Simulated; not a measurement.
Run report: LaNi5, single-point calculation

System: LaNi5 (P6/mmm, 6 atoms in the cell).
Method: DFT, PBEsol, plane waves, PAW, no spin polarisation.

The structure was built on a prototype by a generator; it need not be a known phase. Figures and captions count atoms from 1; the log counts them from 0 in places.

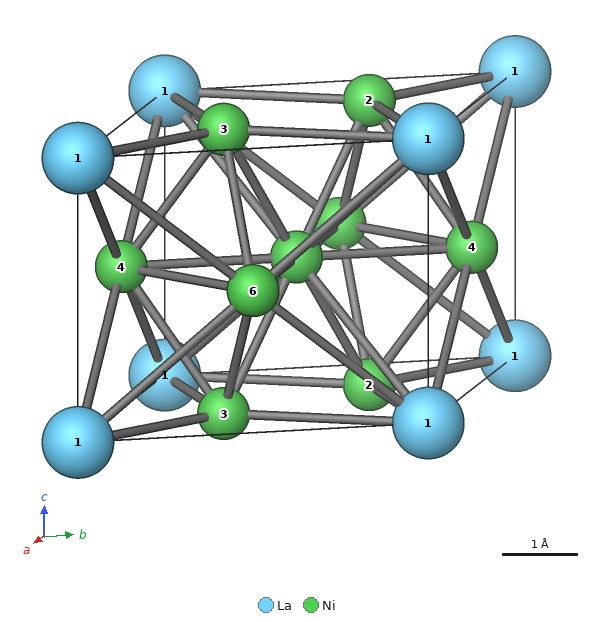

**Figure 1.** The input geometry (ball-and-stick view of the cell of the calculation, seen slightly off an axis; atoms are numbered from 1 in the order of the input). An atom can appear more than once, as a periodic image.

### Summary

- outcome: converged
- space group (tolerance 0.01 Å): P6/mmm (191)
- electrons treated: 101
- free energy: −35187.7175 eV
- Fermi energy: 16.787 eV
- gap on the k-point mesh: none (metallic)
- pressure: 0.01 GPa
- largest force (length of the vector): under 0.001 eV/Å
- hardware: 8 threads of Arm Neoverse V1, 24 GiB of memory available, shared host
- wall time: 3.9 s (CPU time 29 s)
- peak memory: 0.68 GiB

Settings chosen away from the usual ones: scf.mixing.algorithm set to anderson; scf.mixing.beta set to 0.5; scf.mixing.ndim set to 4. The run has no spin polarisation, so a magnetic state may lie lower.

### Input file
```yaml
crystal:
  lattice:
    - [4.9206188583, 0.0, 0.0]
    - [-2.4603094292, 4.2613809336, 0.0]
    - [0.0, 0.0, 3.9042170298]
  atoms:
    - { symbol: La, position: [0.0, 0.0, 0.0] }
    - { symbol: Ni, position: [0.3333333333, 0.6666666667, 0.0] }
    - { symbol: Ni, position: [0.6666666667, 0.3333333333, 0.0] }
    - { symbol: Ni, position: [0.5, 0.0, 0.5] }
    - { symbol: Ni, position: [0.5, 0.5, 0.5] }
    - { symbol: Ni, position: [0.0, 0.5, 0.5] }
basis:
  ecutwfc: 420
kpoints:
  mp_grid: { grid: [9, 9, 8] }
hamiltonian:
  xc: pbesol
scf:
  occupations: { method: gaussian, width: 0.05 }
  mixing: { algorithm: anderson, beta: 0.5, ndim: 4 }
output:
  forces: true
  eigenvalues: true
  stress: true
```

Launch command:
```bash
dft run input.yaml --threads 8 --pin off --max-ram 14336MiB --backend cpu --events-out ev --progress --plain --runs-dir out
```

### What the program printed
```
Engine: dft, aarch64-unknown-linux-gnu
Pseudopotentials: kind: paw
Pseudopotential: La, paw, valence charge 11, recommended cutoff 420 eV (normal), La.paw
Pseudopotential: Ni, paw, valence charge 18, recommended cutoff 420 eV (normal), Ni.paw
Functional definition: PBEsol
  exchange = pbesol_x
  correlation = pbesol_c
Crystal: 6 atoms, lattice volume = 81.866 Å³
Basis set: ecut = 420 eV, 1639 PW (Γ), exchange–correlation on 72×72×54 points (8 copies of the dense FFT grid, shifted against one another)
Bands: 61, of which v1, the nominal top of the filled ones, is band 51 counted from 1 (50 counted from 0)
Symmetry: 24 space group operations
Space group: P6/mmm (ITA 191), of the structure as read, at distance tolerance 4.3e-5 Å
k-points: 60 of 648
Non-local potential: La, projectors of the file, l = 0: 3, l = 1: 2, l = 2: 2, l = 3: 3
Non-local potential: Ni, projectors of the file, l = 0: 3, l = 1: 2, l = 2: 3, l = 3: 1
PAW form: soft (Blöchl's): semilocal exchange-correlation on the pseudo side does not see the compensation charge
PAW frozen core: La, regenerated for the run's functional, and the local potential with it (the file was generated under x = pbe(κ = 0.804, μ = 0.2195149727645171), c = pbe(β = 0.06672455060314922))
PAW frozen core: Ni, regenerated for the run's functional, and the local potential with it (the file was generated under x = pbe(κ = 0.804, μ = 0.2195149727645171), c = pbe(β = 0.06672455060314922))
PAW one-centre angular grid: La, 590 points (default); XC on 64 Gauss nodes
PAW one-centre angular grid: Ni, 590 points (default); XC on 64 Gauss nodes
Initial density: superposition of atomic densities (neutral atoms: chi_scale 0, normalization atom), corrected by the library's trained network
Initial wavefunctions: pseudopotential atomic-orbital guess
Functional: x = pbesol(κ = 0.804, μ = 0.12345679012345678), c = pbesol(β = 0.046)
SCF iter   1: F=—  HF=-35187.775360 eV  |F-HF|=—  |Δ(HF+E_count)|=         —  Δρ=3.00e-2  dr2=4.86e-1  ethr=1.77e-3  ⟨swp⟩=5.0  Hψ=11613  notcnv=0  defer=5
preconditioner: auto → Kerker (q_TF=auto, 2.825 Å⁻¹)  [metal: Δε(μ)=0.002 eV  Ē_g=6.676 eV  σ=0.050 eV  W_gap=0.02  n_scr=26 (ndim 4)  ℏωp=32.1 eV  f_vac=0.000  D(μ)=8.44/eV (n_scr^D=118)]
SCF iter   2: F=—  HF=-35187.802095 eV  |F-HF|=—  |Δ(HF+E_count)|=   2.67e-2  Δρ=3.56e-2  dr2=6.56e-1  ethr=4.81e-4  ⟨swp⟩=2.9  Hψ=7490  notcnv=0  defer=285  κ⁻¹=1.0e0(r=1)
SCF iter   3: F=—  HF=-35187.720389 eV  |F-HF|=—  |Δ(HF+E_count)|=   8.17e-2  Δρ=8.61e-3  dr2=4.71e-2  ethr=4.81e-4  ⟨swp⟩=2.8  Hψ=5361  notcnv=0  defer=286  κ⁻¹=1.1e-1(r=2)
SCF iter   4: F=—  HF=-35187.717788 eV  |F-HF|=—  |Δ(HF+E_count)|=   2.60e-3  Δρ=2.61e-3  dr2=3.35e-3  ethr=4.66e-5  ⟨swp⟩=2.0  Hψ=6155  notcnv=0  defer=286  κ⁻¹=1.1e-3(r=3)
SCF iter   5: F=—  HF=-35187.717515 eV  |F-HF|=—  |Δ(HF+E_count)|=   2.74e-4  Δρ=1.46e-3  dr2=1.10e-3  ethr=3.31e-6  ⟨swp⟩=2.0  Hψ=5707  notcnv=0  defer=286  κ⁻¹=1.0e-3(r=3)
SCF iter   6: F=—  HF=-35187.717503 eV  |F-HF|=—  |Δ(HF+E_count)|=   1.21e-5  Δρ=8.60e-4  dr2=4.03e-4  ethr=1.09e-6  ⟨swp⟩=1.3  Hψ=3446  notcnv=0  defer=286  κ⁻¹=5.5e-4(r=3)
SCF iter   7: F=—  HF=-35187.717465 eV  |F-HF|=—  |Δ(HF+E_count)|=   3.74e-5  Δρ=5.42e-5  dr2=1.34e-6  ethr=3.99e-7  ⟨swp⟩=2.0  Hψ=4809  notcnv=0  defer=286  κ⁻¹=2.3e-4(r=3)
SCF iter   8: F=—  HF=-35187.717472 eV  |F-HF|=—  |Δ(HF+E_count)|=   6.45e-6  Δρ=8.33e-5  dr2=3.87e-6  ethr=1.32e-9  ⟨swp⟩=2.0  Hψ=6391  notcnv=0  defer=286  κ⁻¹=1.8e-4(r=3)
SCF iter   9: F=—  HF=-35187.717472 eV  |F-HF|=—  |Δ(HF+E_count)|=   6.47e-7  Δρ=4.68e-5  dr2=1.57e-6  ethr=1.32e-9  ⟨swp⟩=2.0  Hψ=4927  notcnv=0  defer=286  κ⁻¹=3.4e-4(r=3)
SCF iter  10: F=—  HF=-35187.717472 eV  |F-HF|=—  |Δ(HF+E_count)|=   1.50e-7  Δρ=1.82e-5  dr2=2.44e-7  ethr=1.32e-9  ⟨swp⟩=1.9  Hψ=4166  notcnv=0  defer=286  κ⁻¹=1.0e-1(r=3)
SCF iter  11: F=—  HF=-35187.717472 eV  |F-HF|=—  |Δ(HF+E_count)|=   1.01e-7  Δρ=2.02e-5  dr2=1.88e-7  ethr=9.90e-11  ⟨swp⟩=9.3  Hψ=15448  notcnv=0  κ⁻¹=5.5e-3(r=3)
SCF iter  12: F=-35187.717472 eV  HF=-35187.717472 eV  |F-HF|=2.28e-8  |Δ(HF+E_count)|=   8.20e-8  Δρ=1.08e-5  dr2=5.39e-8  ethr=9.90e-11  ⟨swp⟩=4.5  Hψ=14515  notcnv=0
SCF 1 converged in 12 iterations: F = -35187.717472 eV  dr2 = 5.39e-8
  greatest PAW one-centre occupation: 1.001 electrons in one spin orbital (limit 2), on the Ni atom at site 2 (counted from 0), in its partial waves of l = 1
```

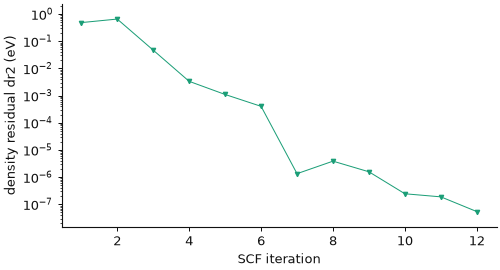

**Figure 2.** Convergence of the self-consistent field: density residual dr2 against the SCF iteration. The residual comes down, with one marked jump up, by a factor of about 3, at step 8.

```
SCF converged after 12 iterations
Stability not checked: this state was not tested for a lower state beside it, because the mixer in use, unlike msr1, does not test its closes by its own steps (another_mixer; see scf.mixing.algorithm and scf.lower_state_search)
Free energy (F): -35187.717472 eV
Harris-Foulkes:  -35187.717472 eV  (|F-HF|=2.28e-8)
Internal energy: -35187.706032 eV  (E = F + TS)
E sigma→0 (E₀):  -35187.711752 eV
Entropy (-TS):   -0.011440 eV (-1.907 meV/atom)
Fermi energy:    16.787367 eV
--- Per-component energies (eV) ---
  E_band       = -1490.294146
  E_kinetic    = 1617.650814
  E_local      = -21010.142296  (includes V_loc(G=0)·N_el)
  E_nonlocal   = 3282.432356
  E_hartree    = 9003.624590
  E_xc         = -563.619769
  E_vxc        = -697.701638  (∫ρ·V_xc dr)
  E_paw        = -13307.414318  (= ΣΔE_a)
  E_vpaw       = -2689.745094  (= ΣTr[D̂ρ^β])
  E_aug_tail   = 0.002659  (compensation charges beyond the density's cutoff)
  E_ewald      = -14211.396022
  E_core_change = 1.155954  (= ΣΔE_core)
  E_smearing   = -0.011440  (= −TS)
  E_closure    = -0.000000  (closes the sum)
  Σ components = -35187.717472   (vs F -35187.717472, Δ=0.00e0)
--- Forces (eV/Å), atoms counted from 1 ---
  atom   1  La     0.00000000     0.00000000     0.00000000
  atom   2  Ni     0.00000000     0.00000000     0.00000000
  atom   3  Ni    -0.00000000     0.00000000     0.00000000
  atom   4  Ni     0.00000000    -0.00000000     0.00000000
  atom   5  Ni     0.00000000     0.00000000     0.00000000
  atom   6  Ni    -0.00000000     0.00000000     0.00000000
  max |Σ_I F_I| component: 9.25e-18 eV/Å
--- Stress (GPa, compression-positive) ---
        0.008963       0.000000       0.000000
       -0.000000       0.008963       0.000000
        0.000000       0.000000      -0.002851
  P = ⅓ Tr σ = 0.0050 GPa (0.050 kbar)
--- Band table (eV; the first three rows and the last of 60) ---
  k-point 0: bands = ["-85.9059", "-85.8825", "-85.8825", "-85.7688", "-85.7681", "-46.6392", "-46.6077", "-46.5022", "-46.5022", "-46.4870", "-46.4601", "-46.4601", "-46.3607", "-46.3028", "-46.3028", "-46.2500", "-46.2499", "-46.2499", "-46.2251", "-46.2251", "-14.6388", "1.3497", "1.3497", "1.7603", "9.1290", "12.6087", "13.1841", "13.1841", "13.4552", "13.5499", "13.5499", "13.7121", "13.9924", "13.9924", "14.0648", "14.7254", "14.7254", "15.5263", "15.5263", "15.6015", "15.6053", "15.6053", "15.8866", "15.8866", "15.9514", "16.1486", "16.1486", "16.9299", "16.9459", "16.9459", "17.3738", "18.2041", "18.2041", "18.3154", "18.9297", "19.1432", "19.1432", "20.1821", "20.2238", "20.2238", "20.8193"]
  k-point 1: bands = ["-85.9054", "-85.8825", "-85.8825", "-85.7688", "-85.7686", "-46.6489", "-46.5985", "-46.5013", "-46.5013", "-46.4772", "-46.4638", "-46.4638", "-46.3702", "-46.3028", "-46.3028", "-46.2500", "-46.2462", "-46.2462", "-46.2260", "-46.2260", "-14.6317", "1.3580", "1.3580", "1.6499", "9.3279", "12.6351", "13.1825", "13.1825", "13.3078", "13.6156", "13.6201", "13.6201", "14.0313", "14.0313", "14.5947", "14.7886", "14.7886", "15.3663", "15.3663", "15.5315", "15.8024", "15.8024", "15.8877", "15.8877", "15.9390", "16.1526", "16.1526", "16.7543", "16.7543", "16.9299", "17.3825", "17.5547", "18.1035", "18.1035", "18.8588", "18.8588", "19.2611", "20.1969", "20.2148", "20.2148", "20.6820"]
  k-point 2: bands = ["-85.9042", "-85.8825", "-85.8825", "-85.7698", "-85.7688", "-46.6687", "-46.5721", "-46.4991", "-46.4991", "-46.4722", "-46.4722", "-46.4571", "-46.3972", "-46.3027", "-46.3027", "-46.2499", "-46.2377", "-46.2377", "-46.2284", "-46.2284", "-14.6145", "1.3781", "1.3781", "1.3980", "9.8827", "12.6555", "12.9125", "13.1663", "13.1663", "13.8303", "13.8303", "13.9770", "14.1670", "14.1670", "14.9125", "14.9125", "15.2105", "15.2105", "15.3328", "15.3400", "15.8977", "15.8977", "15.9095", "16.0507", "16.0507", "16.2019", "16.2019", "16.2547", "16.2547", "16.2747", "16.9301", "17.4096", "17.8033", "17.8033", "18.2816", "18.2816", "19.6794", "20.1919", "20.1919", "20.2322", "20.4355"]
  k-point 59: bands = ["-85.8925", "-85.8925", "-85.8825", "-85.7701", "-85.7701", "-46.6088", "-46.6088", "-46.4848", "-46.4834", "-46.4812", "-46.4812", "-46.4437", "-46.4437", "-46.3139", "-46.2799", "-46.2799", "-46.2301", "-46.2295", "-46.2295", "-46.2282", "-14.5819", "1.1369", "1.3266", "1.3266", "12.1766", "12.1766", "12.8398", "12.8398", "13.6213", "13.8692", "14.1102", "14.1609", "14.1609", "14.1782", "14.1782", "14.7537", "14.7537", "14.9999", "15.3416", "15.3416", "15.4768", "15.4768", "15.5499", "15.6330", "15.8839", "15.9433", "16.1390", "16.1390", "16.2211", "16.5708", "16.5708", "17.6152", "17.6152", "17.8675", "19.1981", "19.9170", "19.9170", "20.0442", "20.2647", "20.3386", "20.3386"]
```

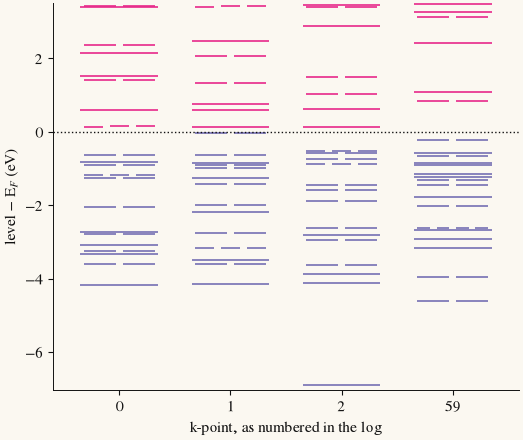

**Figure 3.** Kohn–Sham levels near the Fermi level (dotted) at the few k-points that the log prints; levels within 0.02 eV of each other stand side by side. The system is metallic on the full mesh.
